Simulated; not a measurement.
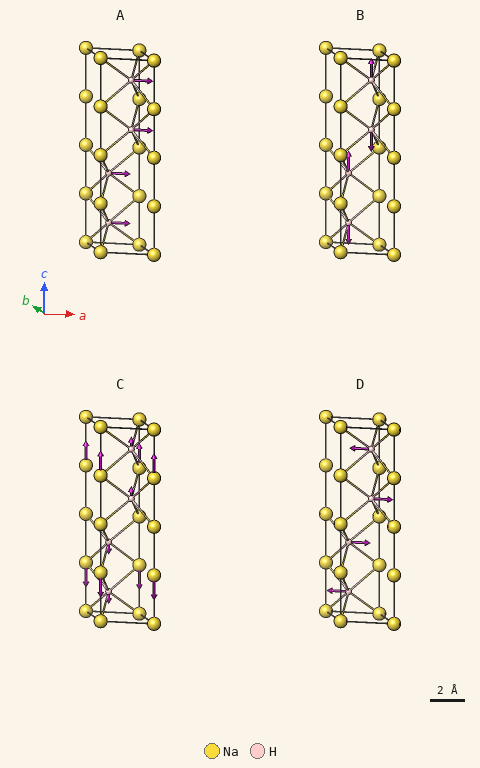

Four optical modes of crystalline NaH (a generated structure) at the zone centre, in no order (one member of each degenerate set). The purple arrows are the displacements of the atoms (eigenvector over the root of the mass), of arbitrary overall length and sign. Style: ball-and-stick. Shown: the cell of the calculation, slightly off an axis.

The calculation used DFT PBE, scalar-relativistic, plane waves, PAW. Set-up: plane-wave cutoff 420 eV; k-point mesh 12 × 12 × 2; occupations fixed; no spin polarisation.

Frequencies are those without the non-analytic (LO–TO) term.

Rank the modes by frequency, softest first.

C (187 cm⁻¹), D (396 cm⁻¹), A (464 cm⁻¹), B (916 cm⁻¹). C, B₁g: The Na (2a) atoms stay at rest; all motion is along c; atoms of one kind move against one another, with no net shift of any sublattice; the kinetic energy is shared as Na 98 %, H 2 %. D, E₂u: The Na (2b) atoms stay at rest; all motion is along a; atoms of one kind move against one another, with no net shift of any sublattice; the kinetic energy is shared as H 95 %, Na 5 %. A, E₁u: The Na (2b) and Na (2a) atoms hardly move; the H sublattice moves as a whole against them, along a; the kinetic energy is shared as H 96 %, Na 4 %. B, A₁g: The Na (2b) and Na (2a) atoms stay at rest; all motion is along c; atoms of one kind move against one another, with no net shift of their sublattice.

The PBE phonon run behind this took 12 min of wall time on one thread of Arm Neoverse V1, with a peak memory of 1.2 GiB. Launch command: `dft run input.yaml --threads 1 --pin off --max-ram 2560MiB --backend cpu --events-out ev --progress --plain --runs-dir out`. The host was shared with other jobs. The program was a development build.
